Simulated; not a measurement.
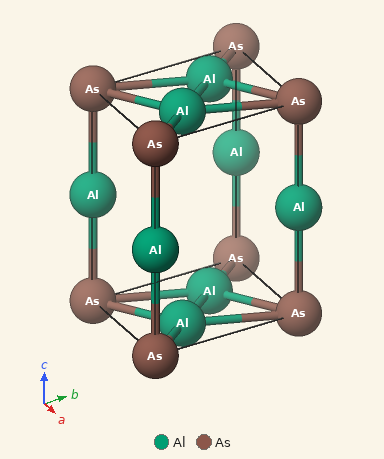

Shown here is a ball-and-stick view of the crystal, taken slightly off an axis. The lines enclose the conventional unit cell; boundary atoms appear with their images. Cell: a = 4.79 Å, b = 4.79 Å, c = 5.00 Å, α = 90.00°, β = 90.00°, γ = 120.00°.

The model was built from a structure type filled with these elements by a generator (whether the compound takes this form wasn't checked). Earlier steps of the study may have refined or changed the cell and positions. A calculation with the program used it as input.

Characterise what is shown.

The formula is Al₃As. Space group: P6/mmm (No. 191). Lattice: primitive hexagonal. One cell contains 3 Al, 1 As, 4 atoms in all. Each As atom has eight Al at about 2.5 to 2.8 Å around it. Al takes two kinds of site: 1b with two As in a linear arrangement at about 2.5 Å; 2c with three Al and three As (about 2.8 Å to Al, 2.8 Å to As). The bonds build a three-dimensional framework.

The calculation used DFT PBE, scalar-relativistic, plane waves, PAW, with a kinetic-energy cutoff of 420 eV, k-grid 12×12×10, Gaussian smearing of 0.1 eV, no spin polarisation.

How large a gap does the method give, if there is one?

No gap: in this calculation bands cross the Fermi level.

How charged are the atoms, by the Bader scheme?

Al +0.43 to +0.87 e; As -1.72 e.

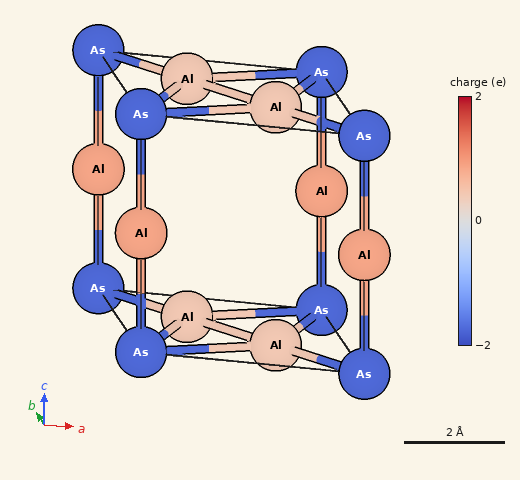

The atoms coloured by those charges. The run's cell of 4 atoms is drawn.

Is this an equilibrium geometry for the method given?

Yes. All forces vanish to within 0.01 eV/Å. The pressure is 0.0 GPa, close to zero.

The PBE single point behind this (4 atoms in its input) took 57 s of wall time on one thread of Arm Neoverse V2, with a peak memory of 0.52 GiB. Command: `dft run input.yaml --threads 1 --pin off --max-ram 2560MiB --backend cpu --events-out ev --progress --plain --runs-dir out`. The host was shared, and the program was a development build.
